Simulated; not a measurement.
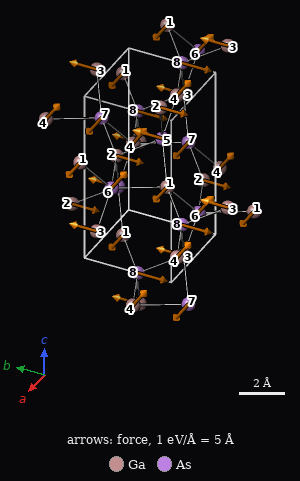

Starting geometry of a crystal of GaAs (a generated structure, set up in P4_322) (coarse preliminary run) with the computed forces as orange arrows. A ball-and-stick model of the cell of the calculation, seen from a free direction.

These are results of DFT PBE, scalar-relativistic, plane waves, PAW, not measurements. (plane-wave cutoff 420 eV; k-point mesh 4 × 4 × 2; occupations gaussian; smearing width 0.1 eV; no spin polarisation; cell and atoms relaxed; force threshold 0.04 eV/Å; at most 70 steps)

Is this structure relaxed? If not, where do the atoms go?

It isn't relaxed: the largest force vector, on As atoms, is 0.32 eV/Å. Measured relative to the changing cell, the final displacements run against the starting forces (cosine between the two patterns −0.79). The largest moves relative to the cell, 0.15 Å, are those of As5, As6, As7 and As8. As5 goes along −b. By element the largest moves are As 0.15 Å, Ga 0.01 Å. The volume changes by +11.7 %, with a = b 4.356 → 4.297 Å (−1.4 %), c 8.688 → 9.971 Å (+14.8 %). Near-neighbour distances that change, for instance: As5–As6 3.232 → 3.583 Å, Ga1–As5 2.278 → 2.557 Å, Ga1–As6 2.490 → 2.540 Å. Among the angles between lasting bonds that change: Ga2–As6–Ga3 155.4° → 165.2°, As6–Ga1–As6 122.0° → 115.5°, Ga1–As6–Ga1 122.0° → 115.5°. The space group stays P4_322 (No. 95). After 5 accepted moves (8 points after the start) the energy has fallen by 2.064 eV per cell of the calculation. The largest force component goes from 0.32 to 0.019 eV/Å. The pressure goes from 16.62 to −0.01 GPa. The line search rejected the trial step at point 4 of the run, counted from 0. The SCF was repeated twice at an unchanged geometry on a basis and grid sized afresh for the cell, which shifted the energy by 24.6 meV per cell of the calculation at most.

Cost: the PBE cell relaxation behind this (8 atoms in its input) took 2.2 min of wall time on one thread of Arm Neoverse V1, with a peak memory of 0.43 GiB. Command: `dft run input.yaml --threads 1 --pin off --max-ram 2560MiB --backend cpu --events-out ev --progress --plain --runs-dir out`. The host was shared with other jobs. The program was a development build.
